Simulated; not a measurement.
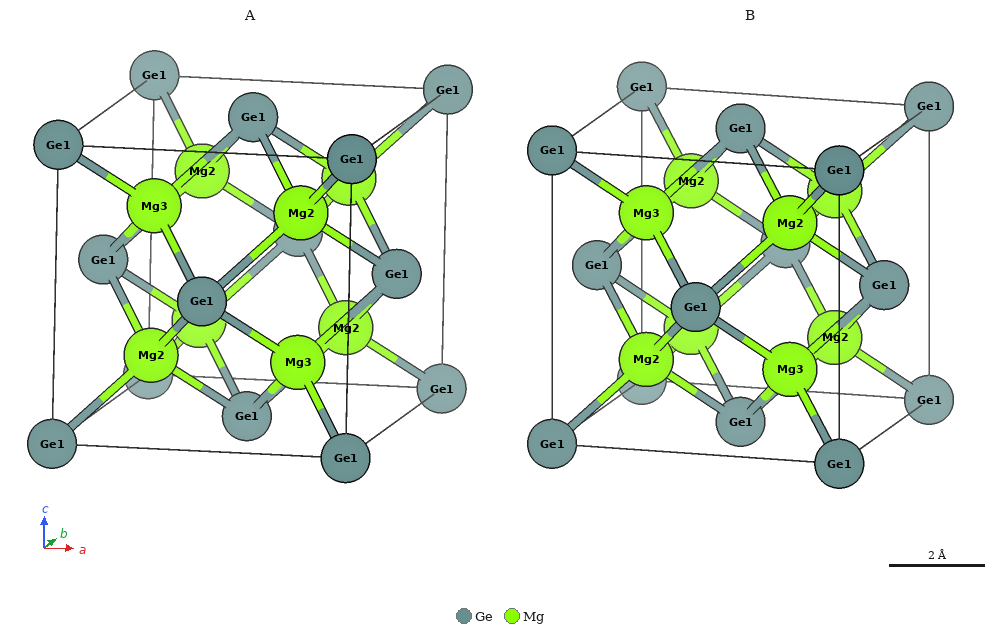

Two geometries of crystalline Mg2Ge (built on the antifluorite type) at its r2SCAN-relaxed geometry: one is the relaxed structure, the other was perturbed away from it. The picture is a ball-and-stick view of the conventional cell (4 times the calculation's cell), seen slightly off an axis. Lengths and directions refer to the drawn axes.

The calculation used DFT, r2SCAN, plane waves, PAW. Settings: plane-wave cutoff 500 eV; k-point mesh 8 × 8 × 8; occupations fermi dirac; smearing width 0.02 eV; no spin polarisation.

Question: Which one is perturbed?

Answer: Structure A is the perturbed one. The cell is strained by +5.0 % along [1 1 1] and none across it (volume +5.0 %). The atoms were relaxed with r2SCAN under that strain, and this is a single point on that geometry. Some distances before and after: Ge–Mg 2.757 → 2.772 to 2.894 Å. The space group (tolerance 0.01 Å) goes from Fm-3m (No. 225) to R-3m (No. 166). Energy change: +17.7 meV per atom. The pressure goes from 0.0 to −2.3 GPa. The principal stresses (compression positive) are −4.9 GPa along [1 1 1] and −1.0 GPa across it. The forces stay under 0.01 eV/Å.

Of two timed runs behind this (r2SCAN single point; inputs of 3 atoms), the shorter needed 1.4 s of wall time and the longer 2.7 s, on 4 threads of Intel Xeon 6975P-C (Granite Rapids). The hosts were shared, so the times are rough. The program was a development build.
